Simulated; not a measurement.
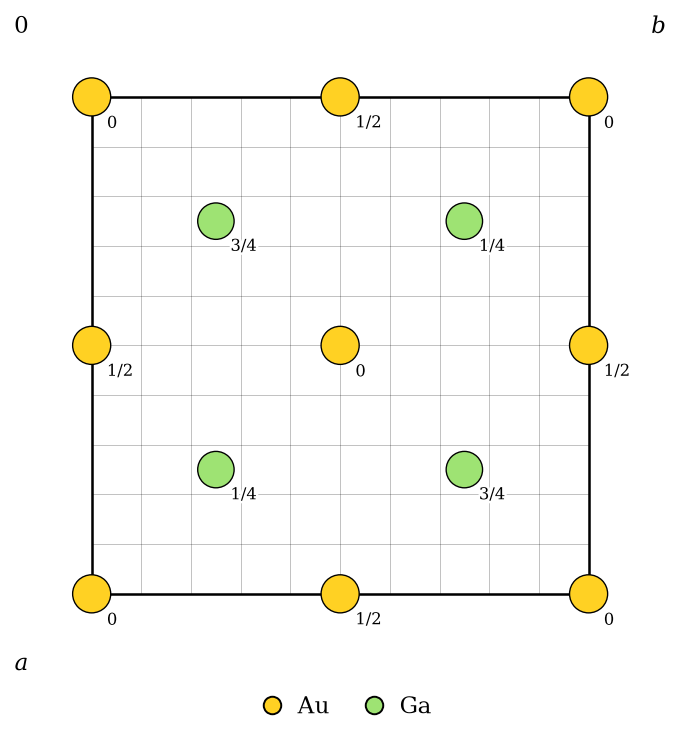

Plan of a unit cell projected along c (a down the page, b across); the numbers are heights as fractions of c, and atoms on the cell's edges are repeated. The grid marks tenths of a and b. Source: the end point of a relaxation (final pressure about 20 GPa) with DFT, PAW plane waves, pbe; the starting structure was generated, so it need not be a known form of this composition. Symmetry computed with spglib at a tolerance of 0.002 Å; standard conventional cell.

a = 5.478 Å, b = 5.478 Å, c = 5.478 Å, α = 90.00°, β = 90.00°, γ = 90.00°.

Q: What does the cell contain?

A: 4 Au, 4 Ga: GaAu, Z = 4.

Q: Which space group?

A: F-43m (No. 216), face-centred cubic.

Q: Give the fractional coordinates of all atoms, to two places.

A:
```json
{"atom": "Au", "x": "0.00", "y": "0.00", "z": "0.00"}
{"atom": "Ga", "x": "0.25", "y": "0.25", "z": "0.75"}
{"atom": "Au", "x": "0.00", "y": "0.50", "z": "0.50"}
{"atom": "Ga", "x": "0.25", "y": "0.75", "z": "0.25"}
{"atom": "Au", "x": "0.50", "y": "0.00", "z": "0.50"}
{"atom": "Ga", "x": "0.75", "y": "0.25", "z": "0.25"}
{"atom": "Au", "x": "0.50", "y": "0.50", "z": "0.00"}
{"atom": "Ga", "x": "0.75", "y": "0.75", "z": "0.75"}
```

The run behind this (2 atoms in its input) took 16 s of wall time on 2 threads (processor not recorded). Command: `dft run input.yaml --threads 2 --pin off --max-ram 2560MiB --backend cpu --events-out ev --progress --plain --runs-dir out`. The program was a development build.
